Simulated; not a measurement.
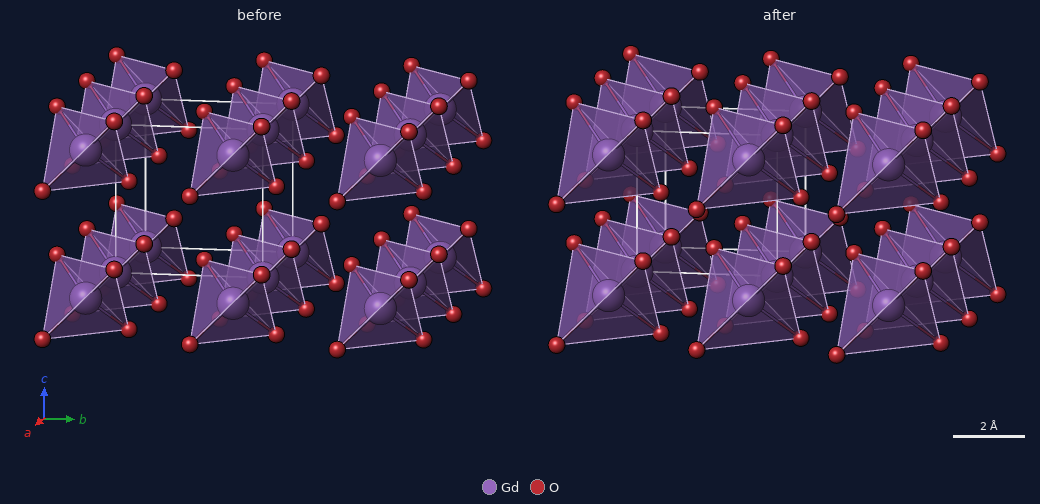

The structure of solid GdO$_{4}$ (a generated structure, set up in P-43m) (coarse preliminary run) before (left) and after (right) a relaxation, at one scale.

Style: polyhedral. Shown: the cell of the calculation, repeated 2 × 2 × 1 with one cell outlined, slightly off an axis.

Level of theory: DFT PBE, scalar-relativistic, plane waves, PAW. Set-up: plane-wave cutoff 420 eV; k-point mesh 4 × 4 × 4; occupations gaussian; smearing width 0.1 eV; collinear spin; cell and atoms relaxed; force threshold 0.04 eV/Å; at most 70 steps.

Q: Describe what moved and what it gained.

A: After 8 accepted moves (11 points after the start) the energy has fallen by 4.141 eV per cell of the calculation. Largest force component: 2 eV/Å at the start, 0.00091 eV/Å at the end. Pressure: 16.91 GPa at the start and −0.02 GPa at the end. The line search rejected the trial step at point 4 of the run, counted from 0. At 2 points the geometry stayed and the basis and grid were re-selected for the new cell (energy shift of 20.7 meV per cell of the calculation at most each time). The largest moves relative to the cell, 0.46 Å, are those of O atoms. Gd stays in place. Cell: a = b = c 4.277 → 4.064 Å (−5.0 %). Volume −14.3 %. Some distances before and after: Gd–O 1.806 → 2.175 Å. The space group stays P-43m (No. 215). The run may lie on a higher electronic state than the lowest, so the end point isn't shown to be the ground-state structure.

Cost: the PBE cell relaxation behind this (5 atoms in its input) took 1.7 min of wall time on one thread of Arm Neoverse V1, with a peak memory of 0.39 GiB. The command was `dft run input.yaml --threads 1 --pin off --max-ram 2560MiB --backend cpu --events-out ev --progress --plain --runs-dir out`. The host was shared, so the time is rough. The program was a development build.
